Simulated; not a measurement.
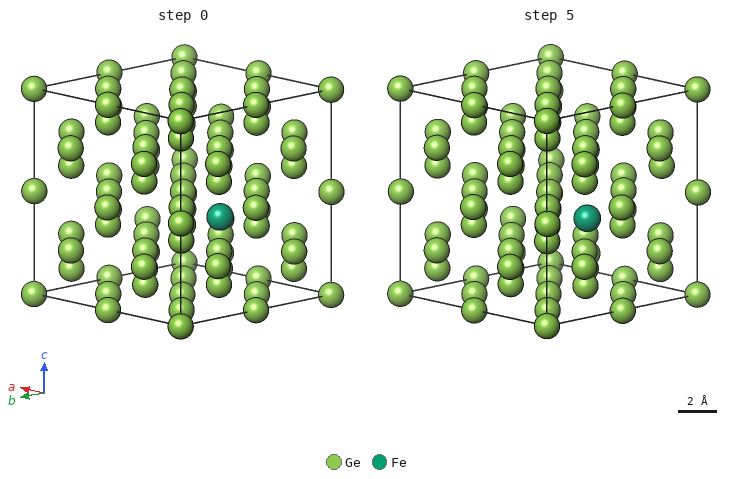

The structure of a defect cell of composition Ge₆₄Fe (cell charge +2) before (left) and after (right) a relaxation, at one scale.

The picture is a spheres-only view of the cell of the calculation, seen from a free direction.

Computed with DFT, PBEsol, PAW, plane waves. Set-up: plane-wave cutoff 420 eV; k-point mesh 1 × 1 × 1; mesh shifted by (0.25, 0.25, 0.25); collinear spin; atoms relaxed in a fixed cell; force threshold 0.03 eV/Å; at most 80 steps.

Question: What changed between the two?

Answer: Over 5 geometry steps the energy falls by 0.505 eV per cell of the calculation. Largest force component: 0.83 eV/Å at the start, 0.018 eV/Å at the end. The Fe atom moves most: 0.10 Å along [−1 −2 −3]. By element the largest moves are Fe 0.10 Å, Ge 0.10 Å. The cell stays as it was. Near-neighbour distances that change, for instance: Fe–Ge 2.431 → 2.518 Å, Ge–Ge 2.424 → 2.506 Å, Fe–Ge 2.861 → 2.785 Å, Ge–Ge 2.528 → 2.457 Å. Bond angles that change, for instance: Ge–Ge–Fe 179.4° → 175.0°, Ge–Ge–Fe 71.9° → 67.6°, Ge–Ge–Ge 108.0° → 112.0°. The run took 19 s on 1 × NVIDIA GB300 Max-Q with 8 threads of Arm Neoverse-V2, peak memory 2.3 GiB.

Limits of the set-up: the cell is charged, on a uniform background, and energies carry no finite-size correction.
